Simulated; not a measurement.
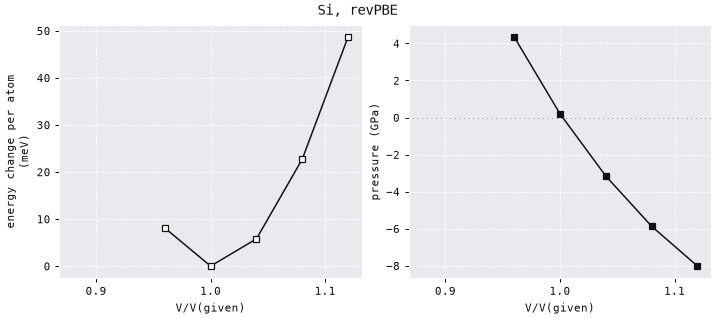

The picture above shows the energy change per atom and pressure against V/V(given) for Si, space group Im-3m (No. 229).

Cell as given: a = 2.676 Å, b = 2.676 Å, c = 2.676 Å, α = 109.47°, β = 109.47°, γ = 109.47°; 1 atom.

Calculation: plane-wave DFT, scalar-relativistic PAW made under PBE with cores redone for the functional, no dispersion; the given relaxed cell is scaled uniformly, energy at zero smearing counts from the unscaled cell, pressure at the given Fermi-Dirac smearing is positive in compression. Level: revPBE, no spin polarisation.

wave cutoff 420 eV; smearing width 0.1 eV; k mesh 16×16×16.

V(given) is 14.75 Å³/atom.

The points at V/V(given) 0.88 and 0.92 are left out of the plot. What values does the calculation give there?

| V/V(given) | energy change per atom (meV) | pressure (GPa) |
| --- | --- | --- |
| 0.88 | 79.17 | 15.84 |
| 0.92 | 33.17 | 9.47 |

Run times: 7 timed runs behind this (revPBE equation of state) took 0.64 to 0.9 s of wall time each (median 0.68 s), on 2 threads of Arm Neoverse V1. The hosts were shared with other jobs. The program was a development build.
